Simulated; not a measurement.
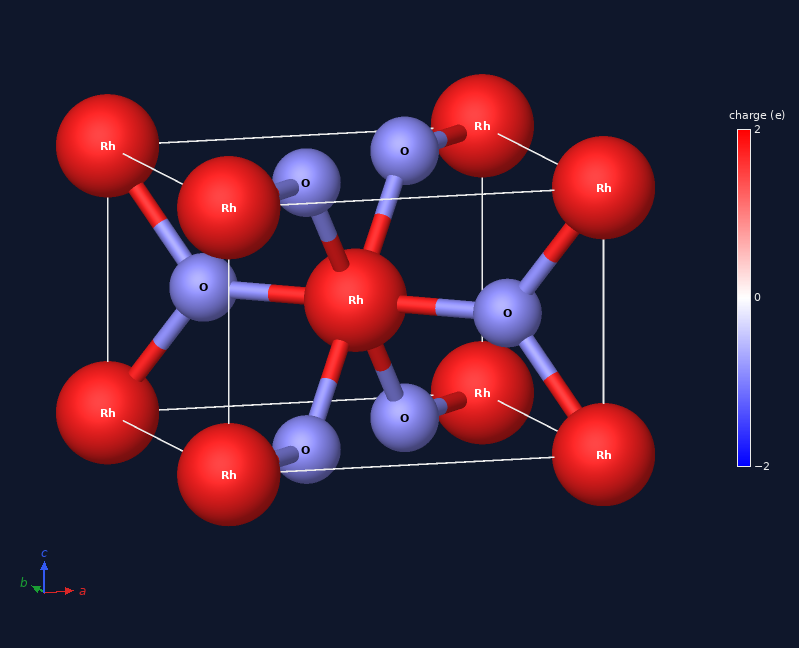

The figure gives a ball-and-stick picture of the atoms, viewed slightly off an axis. Lines trace the edges of the simulation cell. The atoms of this RhO2 cell are coloured by their Bader charge.

Computational set-up: unnamed code, DFT, PAW plane waves, r2SCAN+U, spin-orbit, a 500 eV plane-wave basis, a 4×4×6 mesh of k-points, Fermi-Dirac smearing of 0.1 eV, U_eff = 2.11 eV on Rh d, around-mean-field double counting, no moments seeded, so the run stays non-magnetic, spinor wavefunctions.

### What do the colours say about charge transfer?

Most positive: Rh; most negative: O. Charges: about Rh +1.7 e; O -0.9 e.

It goes back to a generated cell, made by putting these elements into a known structure type (the compound may or may not exist in this form). Cell shown after relaxation with the program, DFT, PAW plane waves, r2SCAN+U, spin-orbit.

Time and hardware: the run behind this (6 atoms in its input) took 1.9 min of wall time on 2 threads of Intel Xeon 6975P-C (Granite Rapids). The host was shared, and the program was a development build.
